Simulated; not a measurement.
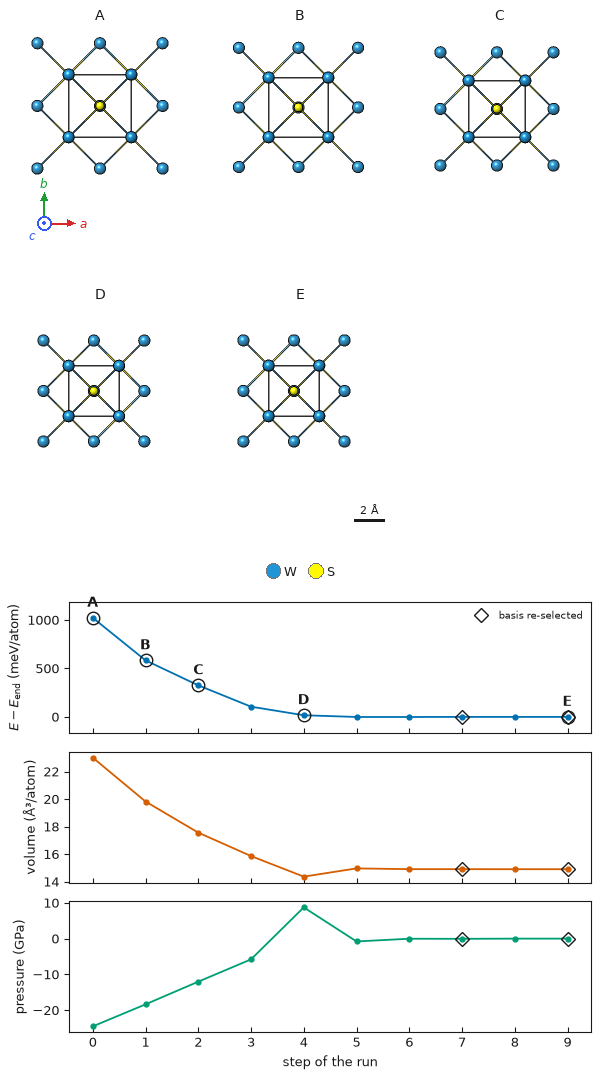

Frames of a relaxation of solid WS (a generated structure, set up in I4/mmm), marked on the history of the run. A ball-and-stick model of the conventional cell (2 times the calculation's cell), seen along the c axis. Lengths and directions refer to the drawn axes.

The run lets cell and atoms move.

The calculation used an electronic-structure code, Kohn-Sham DFT of a periodic cell, HSE03, built-in PAW.

Input
```yaml
crystal:
  lattice:
    - [-2.15646527, 2.15646527, 2.47472653]
    - [2.15646527, -2.15646527, 2.47472653]
    - [2.15646527, 2.15646527, -2.47472653]
  atoms:
    - { symbol: W, position: [0.5, 0.5, 0.0] }
    - { symbol: S, position: [0.0, 0.0, 0.0] }
hamiltonian:
  xc: { exchange: pbe, correlation: pbe, exx: { coeff: 0.25, omega: 0.3 } }
  pseudopotentials: { kind: paw }
kpoints:
  mp_grid: { grid: [5, 5, 5] }
scf:
  occupations: { method: fermi_dirac, width: 0.05 }
output:
  forces: true
  stress: true
  eigenvalues: true
relax:
  f_tol: 0.01
  max_steps: 40
  cell: { stress_tol: 0.05 }
```

Question: What happens along the run?

Answer: The atoms keep their places relative to the cell (all moves are under 0.005 Å). Cell: a = b 4.313 → 3.481 Å (−19.3 %), c 4.949 → 4.921 Å (−0.6 %). Volume −35.2 %. Among the contacts that change: S–W 3.050 → 2.462 Å, S–W 2.475 → 2.461 Å. The space group (tolerance 0.01 Å) goes from I4/mmm (No. 139) to Fm-3m (No. 225). Over 7 accepted moves (9 points after the start) the energy falls by 1023 meV per atom. All forces vanish by symmetry, so only the cell relaxes. Pressure: −24.50 GPa at the start and 0.01 GPa at the end. The SCF was repeated twice at an unchanged geometry on a basis and grid sized afresh for the cell, which shifted the energy by 0.9 meV per atom at most. Energy changes below include the shifts from bases selected anew. From step 0 to 1: volume −13.9 %, energy −439 meV per atom. From step 1 to 2: volume −11.4 %, energy −258 meV per atom. From step 2 to 4: volume −18.2 %, energy −309 meV per atom. From step 4 to 9: volume +3.8 %, energy −17.2 meV per atom.

Run time: the HSE03 cell relaxation behind this (2 atoms in its input) took 95 s of wall time on one NVIDIA H100 GPU, with 2 threads of AMD EPYC 7R13 (Zen 3). The host was shared, so the time is rough. The program was a development build.
